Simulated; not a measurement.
SrBiClO$_{2}$

```
Bi O Cl Sr
1.0
     5.65965    0.00000    0.00000
     0.00000   12.58457    0.00000
     0.00000    0.00000    5.54033
Bi O Cl Sr
4 8 4 4
Direct
  0.00000 0.07960 0.25000
  0.50000 0.57960 0.25000
  0.00000 0.92040 0.75000
  0.50000 0.42040 0.75000
  0.24700 0.00000 0.00000
  0.74700 0.50000 0.00000
  0.25300 0.50000 0.50000
  0.75300 0.00000 0.50000
  0.25300 0.50000 0.00000
  0.75300 0.00000 0.00000
  0.24700 0.00000 0.50000
  0.74700 0.50000 0.50000
  0.00000 0.74560 0.25000
  0.50000 0.24560 0.25000
  0.00000 0.25440 0.75000
  0.50000 0.75440 0.75000
  0.00000 0.39430 0.25000
  0.50000 0.89430 0.25000
  0.00000 0.60570 0.75000
  0.50000 0.10570 0.75000
```

Space group Cmcm; built by placing these elements on a known structure type; not relaxed (largest force 1.2 eV/Å); computed pressure about 2 GPa in this cell.

These are results of an electronic-structure code, DFT, PAW plane waves, r2SCAN, not measurements.

> What will maps of the electron localisation function show?

Bi–O (2.21 Å): the ELF peaks at about 0.80 in the valence shell of O, 0.6 Å from its nucleus, and drops to about 0.25 between the two atoms (no shared electron pair shows on this line).
Sr–O (2.40 Å): the ELF is about 0.10 at the midpoint: a closed-shell, largely ionic contact.

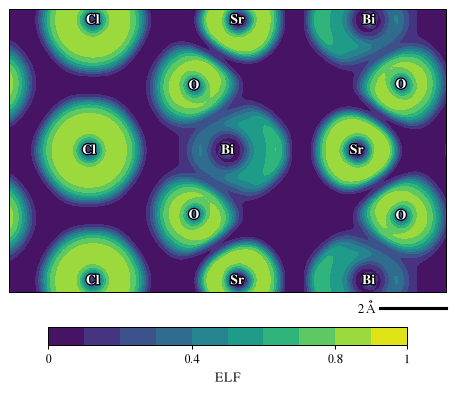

Computed electron localisation function on the (101) plane of the conventional cell. 

Run time: the run behind this (10 atoms in its input) needed 1.7 min (wall time) on one thread (processor not recorded). The program was a development build.
